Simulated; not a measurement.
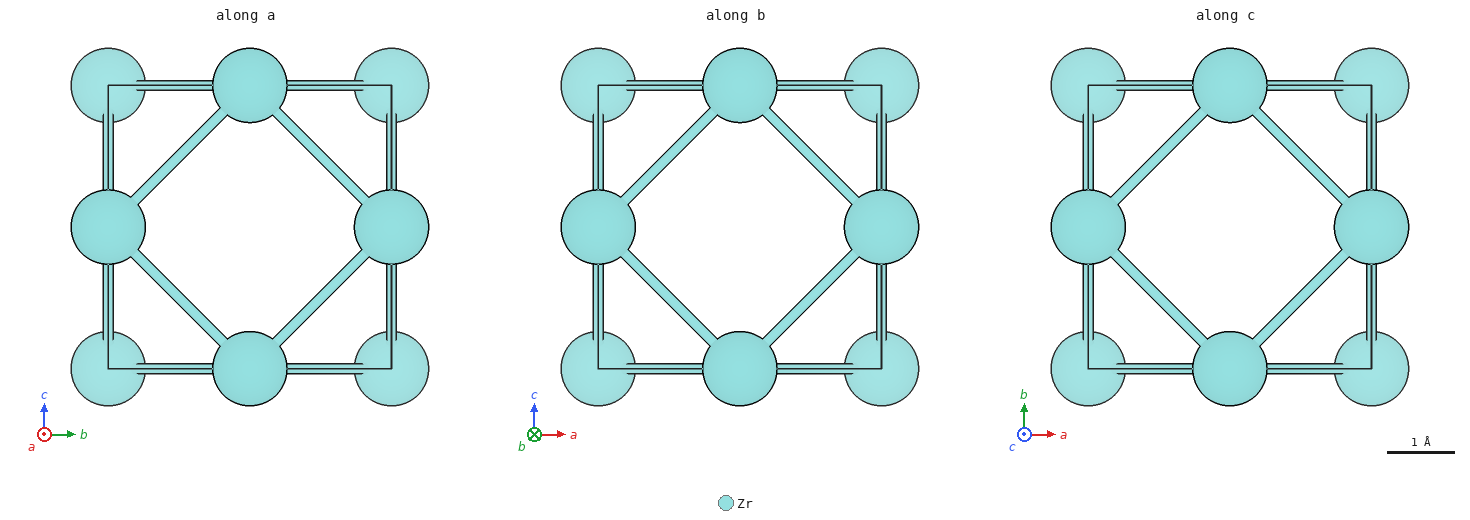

Shown here is a ball-and-stick view of the crystal, taken along the a axis, along the b axis and along the c axis. The parallelepiped is the conventional unit cell.

Lattice parameters: a = 4.291 Å, b = 4.291 Å, c = 4.291 Å, α = 90.00°, β = 90.00°, γ = 90.00°. Put a along x and b in the xy plane.

Q: Convert the drawing into a POSCAR file.

A:
```
Zr
1.0
     4.291    0.000    0.000
     0.000    4.291    0.000
     0.000    0.000    4.291
Zr
3
Direct
  0.5000 0.0000 0.0000
  0.0000 0.5000 0.0000
  0.0000 0.0000 0.5000
```

Provenance: a random cell made by a generator, so it need not be a real form of the element. Earlier steps of the study, as a rule a relaxation of our own, may have changed the cell and positions, so they can lie some per cent off the listed ones. An electronic-structure calculation with the program was run on it.

Cost: the PBE single point behind this (3 atoms in its input) took 5.9 s of wall time on one thread of Intel Xeon at 2.7 GHz, with a peak memory of 0.36 GiB. The host was shared with other jobs. The program was a development build.
